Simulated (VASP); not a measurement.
System: Ti.

```
Ti
1.0
     2.67433    0.00000    0.00000
     0.00000    2.67433    0.00000
     0.00000    0.00000    2.67433
Ti
1
Direct
  0.00000 0.00000 0.00000
```

Space group Pm-3m; a generated structure, not necessarily the stable one; a base cell at its own volume.

Method: Kohn-Sham DFT of a periodic cell, BLYP, VASP PAW PBE potentials, recommended in VASP.

**What will maps of the valence pseudo-density and electron localisation function show?**

Ti–Ti (2.67 Å): the density is about 0.25 e/Å³ at the midpoint; the ELF is about 0.25 at the midpoint (no shared electron pair shows on this line).

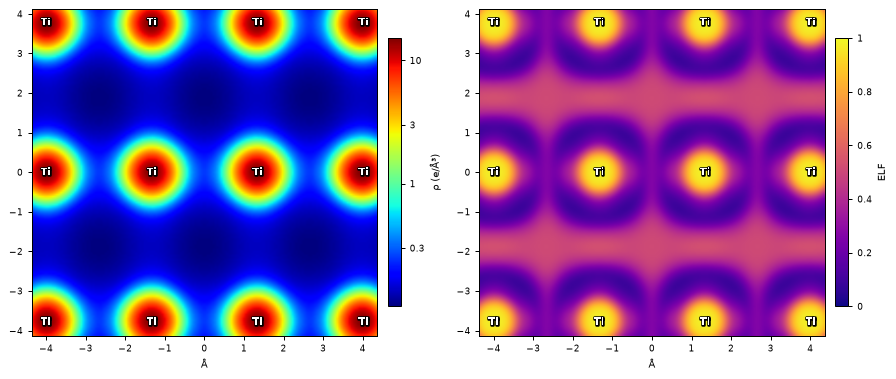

Computed valence pseudo-density and electron localisation function on the (011) plane of the conventional cell, in this order. 

In a PAW calculation such maps are meaningful between the atoms, not at the nuclei.

The BLYP single point behind this needed 12 s of wall time on one MPI rank of Intel Xeon Platinum 8488C (Sapphire Rapids). Command: `mpirun -np 1 vasp_std > vasp.out`. The host was shared, so the time is rough.
